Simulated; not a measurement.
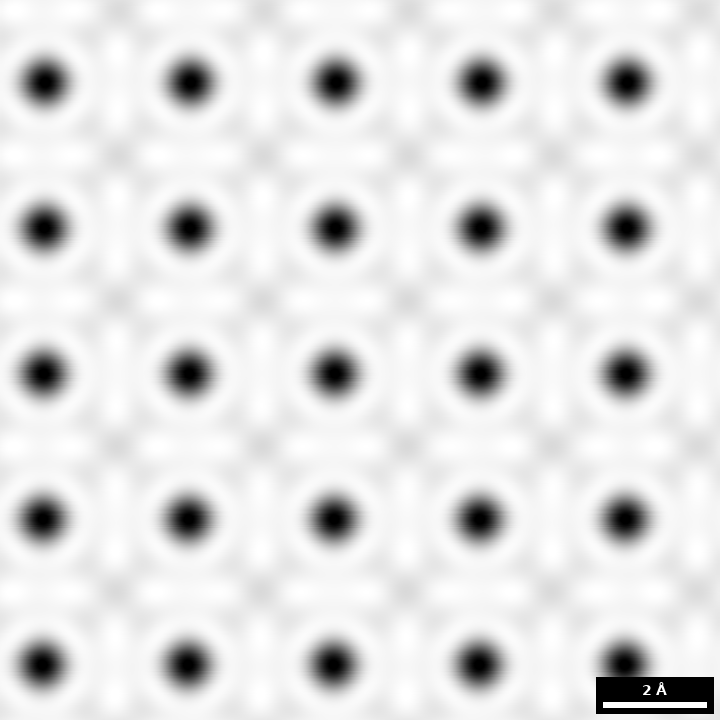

Phase-contrast TEM-like image of HgSe (Fm-3m, No. 225). Simulated in the weak-phase-object approximation with neutral-atom potentials: 300 kV, Cs = 40 µm, defocus −106 Å (negative is underfocus), defocus spread 12 Å, aperture 1.15 1/Å. A slight drift was added. Structure: the geometry given to an electronic-structure calculation, possibly off equilibrium; the starting structure was generated, so it need not be a known form of this composition.

```
CELL_PARAMETERS angstrom
5.66307 0.00000 0.00000
0.00000 5.66307 0.00000
0.00000 0.00000 5.66307
ATOMIC_POSITIONS crystal
Hg 0.50000 0.00000 0.00000
Se 0.00000 0.00000 0.00000
Hg 0.50000 0.50000 0.50000
Se 0.00000 0.50000 0.50000
Hg 0.00000 0.00000 0.50000
Se 0.50000 0.00000 0.50000
Hg 0.00000 0.50000 0.00000
Se 0.50000 0.50000 0.00000
```

**Along which zone axis is the crystal seen: [210], [221], [111] or [001]? (Directions equivalent by symmetry count as one.)**

[001]. The projected cells are 1.27 × 2.83 Å, 90° for [210]; 1.33 × 2.11 Å, 108° for [221]; 2.31 × 2.31 Å, 120° for [111]; 2.83 × 2.83 Å, 90° for [001], and the image repeats as the [001] one does.

Timing: the PBEsol single point behind this (2 atoms in its input) took 5 s of wall time on 4 threads (processor not recorded). The program was a development build.
